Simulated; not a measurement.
Geometry relaxation of Au

Au (Pm-3m, 1 atom in the cell), computed with DFT, PBE, all-electron LAPW, scalar-relativistic, no spin polarisation.

It belongs to a series of runs on one base structure; here: sc relaxed under pressure, LAPW. Figures and captions count atoms from 1; the log counts them from 0 in places.

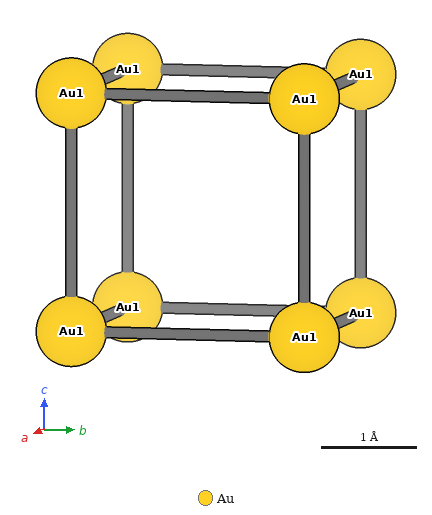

Figure 1. The input geometry (ball-and-stick view of the cell of the calculation, seen slightly off an axis; atoms are numbered from 1 in the order of the input).

Results in brief:

- outcome: converged
- space group (tolerance 0.01 Å): Pm-3m (221)
- electrons in bands: 49
- free energy: −517224.0821 eV
- Fermi energy: 26.896 eV
- pressure: 55.01 GPa
- final volume: 16.06 Å³
- largest force (length of the vector) at the end: under 0.001 eV/Å
- final cell: a = 2.523 Å, b = 2.523 Å, c = 2.523 Å, α = 90.00°, β = 90.00°, γ = 90.00°
- hardware: 1 thread of Intel Xeon (Sapphire Rapids), 64 GiB of memory available, shared host
- wall time: 23 s
- peak memory: 0.46 GiB

Remarks:

Spin–orbit coupling is left out, which matters for Au. The cell was relaxed to the target pressure of the input; what is minimised is then the enthalpy E + pV.

Input:
```yaml
crystal:
  lattice:
    - [2.5230875905, 0.0, 0.0]
    - [0.0, 2.5230875905, 0.0]
    - [0.0, 0.0, 2.5230875905]
  atoms:
    - { symbol: Au, position: [0.0, 0.0, 0.0] }
kpoints:
  mp_grid: { grid: [15, 15, 15] }
scf:
  occupations: { method: fermi_dirac, width: 0.1 }
hamiltonian:
  xc: pbe
  pseudopotentials: { kind: all_electron, lapw: { basis_error: 0.0005 } }
output:
  forces: true
  stress: true
  eigenvalues: true
relax:
  f_tol: 0.005
  max_steps: 12
  cell: { p_target: 55.0, stress_tol: 0.03 }
```

Run as:
```bash
dft run input.yaml --threads 1 --pin off --max-ram 3584MiB --backend cpu --events-out ev --progress --plain --runs-dir out
```

Log:
```
The last accepted step is kept in [file] (removed where the run ends without a failure and the disk answers)
LAPW: plane waves up to 10.124 Å⁻¹, error target 5.0e-4 eV per atom; small_component_spin mean_spin; Au in spheres of 1.224 Å, 49 of its electrons in bands, Dirac shells [] (how accurate: hamiltonian.pseudopotentials.lapw.basis_error, Limitations)
Engine: dft, x86_64-unknown-linux-gnu
Pseudopotentials: kind: all_electron
Pseudopotential: Au, LAPW, valence charge 49, lapw/all_electron/scalar/gaussian/Au, Koelling and Harmon's equation, gaussian nucleus
Functional definition: PBE
  parameter kappa = 0.804
  parameter beta = 0.06672455060314922
  exchange = pbe_x(kappa = kappa, mu = beta*pi^2/3)
  correlation = pbe_c(beta = beta)
Crystal: 1 atoms, lattice volume = 16.062 Å³
Basis set: ecut = 390.4810137219319 eV, 257 PW (Γ), exchange–correlation at level 2
Bands: 30, of which v1, the nominal top of the filled ones, is band 25 counted from 1 (24 counted from 0)
Symmetry: 48 space group operations
Space group: Pm-3m (ITA 221), of the structure as read, at distance tolerance 2.5e-5 Å
k-points: 120 of 3375
Non-local potential: Au, projectors of the file, none
Initial density: superposition of atomic densities (chi_scale 0.1, normalization cell)
Initial wavefunctions: plane waves of lowest kinetic energy (no species holds an atomic orbital)
Functional: x = pbe(κ = 0.804, μ = 0.2195149727645171), c = pbe(β = 0.06672455060314922)
iter 1 solved again at ethr=4.38e-4 eV; its pass at ethr=1.00e-1 eV (dr2=2.15e-1 eV) is discarded
SCF iter   1: F=—  HF=-517224.358280 eV  |F-HF|=—  |Δ(HF+E_count)|=         —  Δρ=3.99e-2  dr2=2.15e-1  ethr=4.38e-4  ⟨swp⟩=2.7  Hψ=21322  notcnv=0
preconditioner: auto → none  [metal: Δε(μ)=0.092 eV  Ē_g=18.773 eV  σ=0.100 eV  W_gap=0.22  n_scr=6 (ndim 8)  ℏωp=30.7 eV  f_vac=0.152  D(μ)=0.36/eV (n_scr^D=0)  sad-step TF]
SCF iter   2: F=—  HF=-517224.096670 eV  |F-HF|=—  |Δ(HF+E_count)|=   2.62e-1  Δρ=1.18e-2  dr2=2.36e-2  ethr=4.38e-4  ⟨swp⟩=2.1  Hψ=10809  notcnv=0
SCF iter   3: F=—  HF=-517224.082922 eV  |F-HF|=—  |Δ(HF+E_count)|=         —  Δρ=6.53e-3  dr2=6.68e-3  ethr=4.82e-5  ⟨swp⟩=2.0  Hψ=10161  notcnv=0
the basis was enlarged: its passes take 972.8 KiB over the memory plan, 1 of 1 planned eigensolver slots
iter 4 solved again at ethr=1.33e-6 eV; its pass at ethr=1.36e-5 eV (dr2=6.52e-4 eV) is discarded
SCF iter   4: F=—  HF=-517224.082568 eV  |F-HF|=—  |Δ(HF+E_count)|=   3.54e-4  Δρ=2.10e-3  dr2=6.51e-4  ethr=1.33e-6  ⟨swp⟩=2.0  Hψ=17444  notcnv=0
SCF iter   5: F=—  HF=-517224.082152 eV  |F-HF|=—  |Δ(HF+E_count)|=   4.16e-4  Δρ=4.13e-4  dr2=1.87e-5  ethr=1.33e-6  ⟨swp⟩=2.4  Hψ=10208  notcnv=0
SCF iter   6: F=—  HF=-517224.082148 eV  |F-HF|=—  |Δ(HF+E_count)|=   3.38e-6  Δρ=5.09e-5  dr2=2.57e-7  ethr=3.82e-8  ⟨swp⟩=3.0  Hψ=10519  notcnv=0
SCF iter   7: F=-517224.082148 eV  HF=-517224.082148 eV  |F-HF|=6.98e-10  |Δ(HF+E_count)|=   5.35e-8  Δρ=3.44e-6  dr2=1.24e-9  ethr=5.25e-10  ⟨swp⟩=2.8  Hψ=10311  notcnv=0
SCF 1 converged in 7 iterations: F = -517224.082148 eV  dr2 = 1.24e-9
relax step   1: F+E_penalty+E_count = -517224.08214823 eV  Δ(F+E_penalty+E_count) = +0.000e0 eV  max|allowed force component| = 0.000e0 eV/Å  Δτ_max = 0.0000 Å  P = +55.009 GPa  Ω = 16.062 Å³  (7 SCF iters, accepted)
Initial density: handed on by an earlier stage of this run
Initial wavefunctions: those handed on with the density
iter 1 solved again at ethr=2.37e-12 eV; its pass at ethr=1.00e-1 eV (dr2=1.16e-9 eV) is discarded
SCF iter   1: F=—  HF=-517224.082148 eV  |F-HF|=—  |Δ(HF+E_count)|=         —  Δρ=3.43e-6  dr2=1.16e-9  ethr=9.63e-12 (applied; sched 2.37e-12)  ⟨swp⟩=5.2  Hψ=17697  notcnv=0
preconditioner: auto → none  [metal: Δε(μ)=0.053 eV  Ē_g=19.194 eV  σ=0.100 eV  W_gap=0.13  n_scr=6 (ndim 8)  ℏωp=30.7 eV  f_vac=0.127  D(μ)=0.42/eV (n_scr^D=0)]
iter 2 solved again at ethr=1.00e-12 eV; its pass at ethr=2.37e-12 eV (dr2=1.08e-10 eV) is discarded
SCF iter   2: F=-517224.082148 eV  HF=-517224.082148 eV  |F-HF|=2.33e-10  |Δ(HF+E_count)|=   4.09e-8  Δρ=1.29e-6  dr2=1.08e-10  ethr=6.99e-12 (applied; sched 1.00e-12)  ⟨swp⟩=2.0  Hψ=17442  notcnv=0
SCF 2 converged in 2 iterations: F = -517224.082148 eV  dr2 = 1.08e-10
relax step   2: F+E_penalty+E_count = -517224.08214823 eV  Δ(F+E_penalty+E_count) = -2.910e-10 eV  max|allowed force component| = 0.000e0 eV/Å  Δτ_max = 0.0000 Å  P = +55.009 GPa  Ω = 16.062 Å³  stress off target by 8.59e-3 GPa  SCF on the basis re-selected at this cell (its energy is not comparable with the rows above)  (2 SCF iters)
```

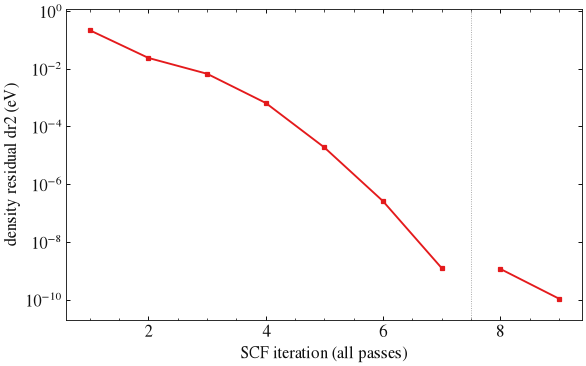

Figure 2. Convergence of the self-consistent field: density residual dr2 against the SCF iteration. The dotted lines part the SCF passes of the relaxation: geometry steps, rejected trials and re-solves on a re-selected basis. The passes take 7 and 2 iterations.

```
basis re-selected at this cell: Δ(F+E_penalty+E_count) = -2.910e-10 eV, ΔP = -0.000 GPa vs the last step (what re-selecting the basis moved, after the strain that the cell walked since its last selection, with what the two solves' SCF thresholds leave and, on support functions, any second-order correction that the steps lacked; it is no measure of the basis error at this ecutwfc). This SCF's stress stands 8.59e-3 GPa from its target on what of the cell is left free (relax.cell.stress_tol is 3.00e-2 GPa) and its largest allowed force component is 0.00e0 eV/Å (relax.f_tol is 5.00e-3 eV/Å): within both
SCF converged after 2 iterations
Free energy (F): -517224.082148 eV
Harris-Foulkes:  -517224.082148 eV  (|F-HF|=2.33e-10)
Internal energy: -517224.068978 eV  (E = F + TS)
E sigma→0 (E₀):  -517224.075563 eV
Entropy (-TS):   -0.013171 eV (-13.171 meV/atom)
Fermi energy:    26.896078 eV
--- Per-component energies (eV) ---
  E_band       = -6874.075694
  E_kinetic    = 589536.718216
  E_xc         = -9917.075859
  E_electrostatic = -1096843.711335  (all electrons and nuclei)
  E_smearing   = -0.013171  (= −TS)
  E_closure    = 0.000000  (closes the sum)
  E_atoms      = -517221.663280  (free atoms, spherical and without spin; not in F)
  Σ components = -517224.082148   (vs F -517224.082148, Δ=0.00e0)
  Basis errors (estimates in eV, not in F): energy 1.7e-4 per atom: plane waves 1.6e-4 (8.8e-5 summed), levels above the bands 4.7e-85, relativity 2.8e-8, radial functions 1.7e-5, core shells 2.6e-8; eigenvalues (radial functions only) 2.1e-7; not estimated: angular momenta, meshes, grids; target (lapw.basis_error) 5.0e-4; muffin-tin radii Au 1.224 Å
--- Forces (eV/Å), atoms counted from 1 ---
  atom   1  Au    -0.00000000    -0.00000000     0.00000000
  max |Σ_I F_I| component: 7.89e-30 eV/Å
--- Stress (GPa, compression-positive) ---
       55.008595      -0.000000       0.000000
       -0.000000      55.008595       0.000000
        0.000000       0.000000      55.008595
  P = ⅓ Tr σ = 55.0086 GPa (550.086 kbar)
--- Band table (eV; the first three rows and the last of 120) ---
  k-point 0: bands = ["-516.0764", "-516.0764", "-516.0764", "-296.0125", "-296.0125", "-295.9629", "-295.9629", "-295.9629", "-78.8078", "-51.7548", "-51.7548", "-51.7548", "-51.7292", "-51.7292", "-51.7292", "-51.6926", "-30.0316", "-30.0316", "-30.0316", "16.6781", "19.0751", "19.0751", "25.3899", "25.3899", "25.3899", "42.0576", "42.0576", "42.0576", "48.2802", "50.8598"]
  k-point 1: bands = ["-516.0764", "-516.0764", "-516.0764", "-296.0125", "-296.0125", "-295.9629", "-295.9629", "-295.9629", "-78.8065", "-51.7550", "-51.7547", "-51.7547", "-51.7292", "-51.7292", "-51.7292", "-51.6926", "-30.0548", "-30.0298", "-30.0298", "16.8148", "19.0996", "19.1993", "25.2706", "25.2706", "25.3993", "41.0962", "42.2969", "42.2969", "48.8716", "49.9975"]
  k-point 2: bands = ["-516.0764", "-516.0764", "-516.0764", "-296.0125", "-296.0125", "-295.9629", "-295.9629", "-295.9629", "-78.8029", "-51.7555", "-51.7546", "-51.7546", "-51.7293", "-51.7290", "-51.7290", "-51.6927", "-30.1201", "-30.0245", "-30.0245", "17.1874", "19.1695", "19.5911", "24.9469", "24.9469", "25.4259", "39.1412", "42.9712", "42.9712", "48.4250", "49.3831"]
  k-point 119: bands = ["-516.0764", "-516.0764", "-516.0764", "-296.0125", "-296.0125", "-295.9629", "-295.9629", "-295.9629", "-78.7207", "-51.7579", "-51.7579", "-51.7579", "-51.7271", "-51.7271", "-51.7271", "-51.6937", "-30.4397", "-30.4392", "-30.4392", "20.0114", "20.0530", "20.0530", "27.1059", "27.1059", "35.8975", "36.3960", "36.8424", "36.8424", "44.5603", "46.0891"]
--- Relaxed structure (1 steps of the walk, 1 accepted, 1 SCFs on fresh bases) ---
  F+E_penalty+E_count = -517224.08214823 eV   max|allowed force component| = 0.000e0 eV/Å   (the final SCF, on the basis selected at the relaxed cell)
  cell:  # Å, volume = 16.0619 Å³
    - [2.5230875905, 0.0, 0.0]
    - [0.0, 2.5230875905, 0.0]
    - [0.0, 0.0, 2.5230875905]
  atoms:
    - { symbol: Au, position: [0.0, 0.0, 0.0] }
```

Trajectory as extended XYZ (Å, eV, eV/Å), 2 frames, from step=1 to step=2:
```
1
Lattice="2.5231 0.0000 0.0000 0.0000 2.5231 0.0000 0.0000 0.0000 2.5231" Properties=species:S:1:pos:R:3:forces:R:3 step=1 energy=-517224.08215 pressure_GPa=55.01
Au    0.0000    0.0000    0.0000    0.0000   0.0000   0.0000
1
Lattice="2.5231 0.0000 0.0000 0.0000 2.5231 0.0000 0.0000 0.0000 2.5231" Properties=species:S:1:pos:R:3:forces:R:3 step=2 energy=-517224.08215 pressure_GPa=55.01
Au    0.0000    0.0000    0.0000    0.0000   0.0000   0.0000
```
